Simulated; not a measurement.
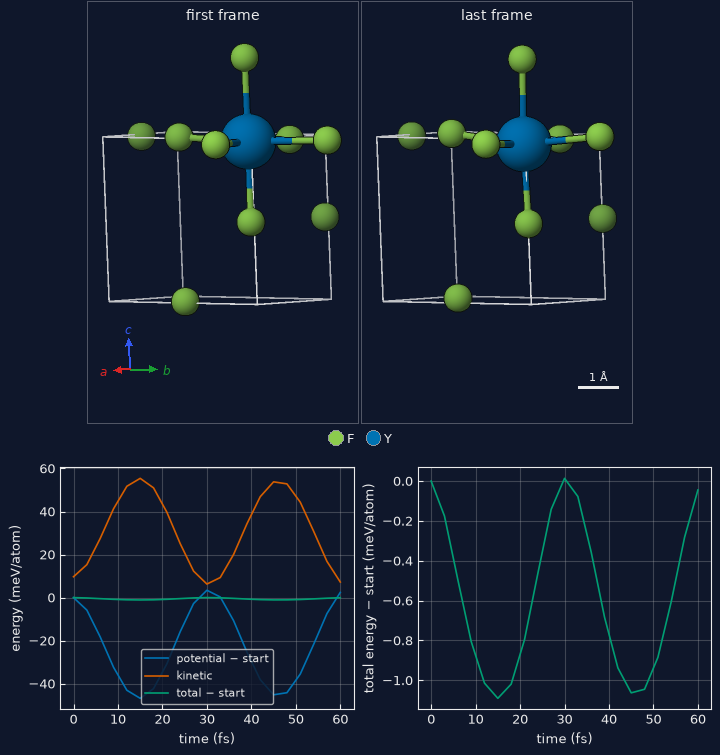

Molecular dynamics of a 4-atom cell of YF3, 60 fs long. Style: ball-and-stick. Shown: the simulation cell, from a free direction. Bonds to atoms that aren't drawn are left out.

All numbers below come from DFT, PAW plane waves, PBE. Set-up: plane-wave cutoff 420 eV; k-point mesh 4 × 4 × 4; cold smearing 0.15 eV; constant energy (NVE); velocities drawn for 100 K; time step 3 fs.

Q: Is this trajectory numerically sound?

A: The total energy stays between −1.1 and 0.014 meV per atom of its start. A straight-line fit has a slope that amounts to −0.051 meV per atom over 60 fs (0.2 % of the mean kinetic energy), and the ripple about it is 2.3 % of the kinetic energy's fluctuation. With a drift under 2 % and a ripple under 7 %, the integration is accurate. With so few atoms the kinetic temperature swings widely, between 60 and 570 K; its mean in the second half is 300 K. The starting point lies high in potential energy, and that energy turns into motion. The potential energy in the second half lies on average 20.2 meV per atom below the first frame.

Timing: the run behind this (4 atoms in its input) took 15 s of wall time on 2 threads (processor not recorded). Launch command: `dft run input.yaml --threads 2 --pin off --max-ram 2560MiB --backend cpu --events-out ev --progress --plain --runs-dir out`. The program was a development build.
